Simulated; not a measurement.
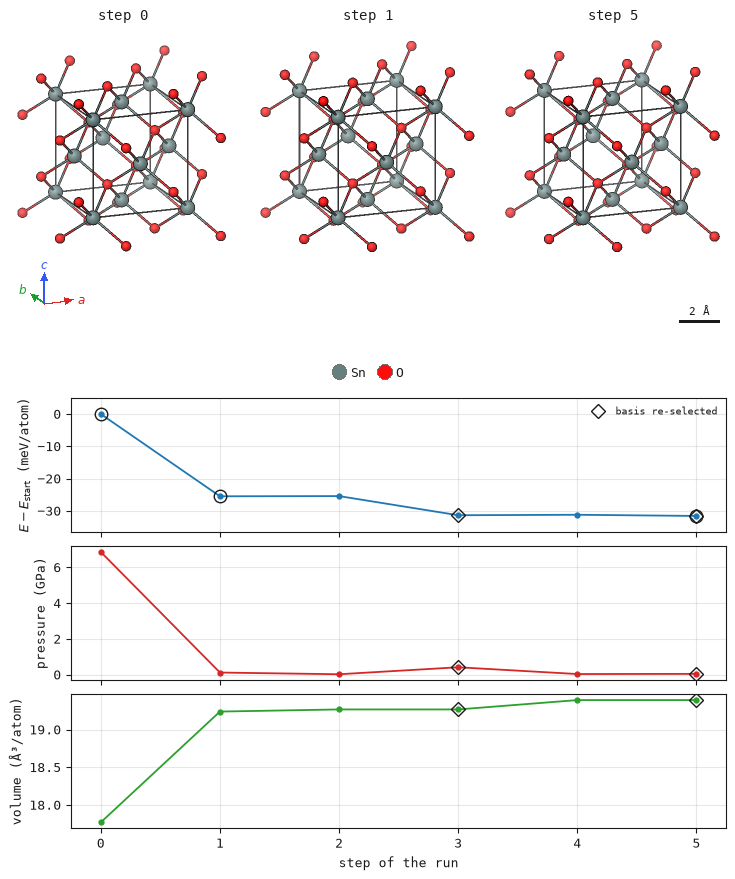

Frames of a relaxation of a crystal of SnO (built on the BeS-216 type type), marked on the history of the run. A ball-and-stick model of the conventional cell (4 times the calculation's cell), seen slightly off an axis. Lengths and directions refer to the drawn axes.

These are results of DFT, PBEsol, plane waves, PAW, not measurements.

Input file:
```yaml
crystal:
  lattice:
    - [0.0, 2.60948939, 2.60948939]
    - [2.60948939, 0.0, 2.60948939]
    - [2.60948939, 2.60948939, 0.0]
  atoms:
    - { symbol: Sn, position: [0.0, 0.0, 0.0] }
    - { symbol: O, position: [0.75, 0.75, 0.75] }
kpoints:
  mp_grid: { grid: [8, 8, 8] }
hamiltonian:
  xc: pbesol
scf:
  occupations: { method: fermi_dirac, width: 0.03 }
relax:
  f_tol: 0.01
  cell: {}
  max_steps: 120
```

Launched with:
```bash
dft run input.yaml --threads 2 --pin off --max-ram 2211MiB --backend cpu --events-out ev --progress --plain --runs-dir out
```

What happens along the run?

After 3 accepted moves (5 points after the start) the energy has fallen by 31.6 meV per atom. All forces vanish by symmetry, so only the cell relaxes. Pressure: 6.86 GPa at the start and 0.05 GPa at the end. The SCF was repeated twice at an unchanged geometry on a basis and grid sized afresh for the cell, which shifted the energy by 5.9 meV per atom at most. No atom moves by more than 0.005 Å relative to the cell. The volume changes by +9.1 %, with a = b = c 5.219 → 5.373 Å (+3.0 %). Near-neighbour distances that change, for instance: Sn1–O2 2.260 → 2.327 Å. The space group stays F-43m (No. 216). Energy changes below include the shifts from bases selected anew. From step 0 to 1: volume +8.3 %, energy −25.5 meV per atom. From step 1 to 5: volume +0.8 %, energy −6.1 meV per atom.

The PBEsol relaxation behind this (2 atoms in its input) took 5.2 s on 2 threads of Intel Xeon Platinum 8488C (Sapphire Rapids), with a peak memory of 0.38 GiB. The host was shared with other jobs. The program was a development build.
